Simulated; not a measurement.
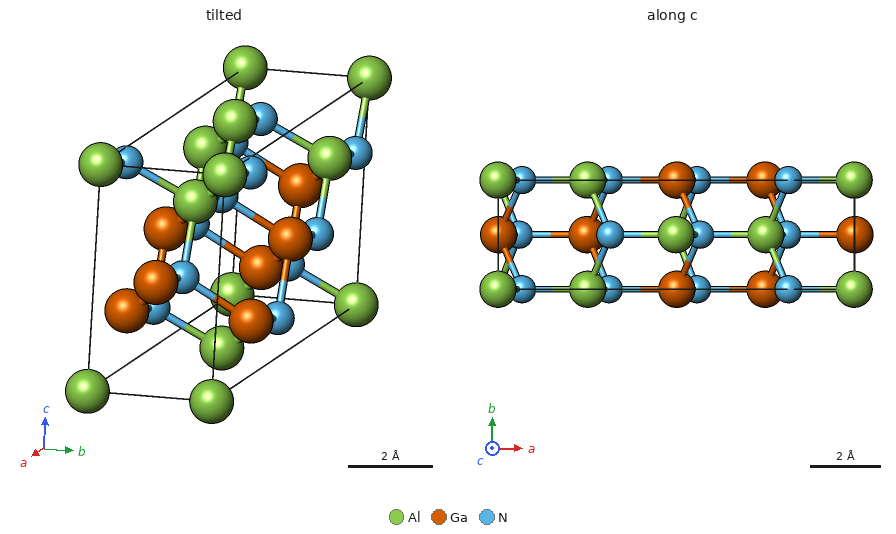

Crystal structure, ball-and-stick style, seen slightly off an axis and along the c axis. The edges of the conventional unit cell are marked.

AlGaN₂, space group Cm (No. 8), a = 10.399 Å, b = 3.137 Å, c = 5.426 Å, α = 90.00°, β = 100.11°, γ = 90.00°. Origin of the cell: a structure type filled with these elements by a generator (whether the compound takes this form wasn't checked). Earlier steps of the study, as a rule a relaxation of our own, may have changed the cell and positions, so they can lie some per cent off the listed ones. A calculation with the program used it as input.

This one geometry was computed with an electronic-structure code (DFT, plane waves, PAW) at five levels of theory: PBE0, r2SCAN, PBE with spin-orbit coupling, PBE and HSE06. It was relaxed beforehand with r2SCAN.

Q: Which level gives the highest pressure at this volume, and what does that say about its equilibrium volume?

A: Highest: PBE with spin-orbit coupling (5.4 GPa) and PBE (5.4 GPa), which points to the largest equilibrium volume. Lowest, with the smallest volume: PBE0 (-0.4 GPa), r2SCAN (0.0 GPa) and HSE06 (-0.3 GPa). Levels within 0.5 GPa of each other can't be told apart.

Q: How does the band gap change with the level of theory?

A: PBE with spin-orbit coupling: a gap of 2.84 eV, direct; PBE: a gap of 2.84 eV, direct; r2SCAN: a gap of 3.36 eV, direct; HSE06: a gap of 4.15 eV, direct; PBE0: a gap of 4.86 eV, direct.

Q: Collect the results in a table.

A:
| level | cutoff (eV) | k-mesh of the run's cell | gap (eV) | pressure (GPa) |
| --- | --- | --- | --- | --- |
| PBE0 | 420 | 6×6×4 | 4.86 | -0.4 |
| r2SCAN | 500 | 8×8×6 | 3.36 | 0.0 |
| PBE with spin-orbit coupling | 420 | 8×8×6 | 2.84 | 5.4 |
| PBE | 420 | 8×8×6 | 2.84 | 5.4 |
| HSE06 | 420 | 6×6×4 | 4.15 | -0.3 |

Gaps are taken on the k-mesh or band path of each run.

Cost: 5 timed runs behind this (inputs of 8 atoms) took 13 s to 3.5 min of wall time each (median 85 s), on 4 threads of Arm Neoverse V1. For example: PBE band structure, 13 s; r2SCAN single point, 23 s; PBE0 single point, 3.5 min; HSE06 single point, 3.5 min. Launch command: `dft run input.yaml --threads 4 --pin off --max-ram 6451MiB --backend cpu --events-out ev --progress --plain --runs-dir out`. This isn't a like-for-like benchmark. The hosts were shared, so the times are rough. The program was a development build.
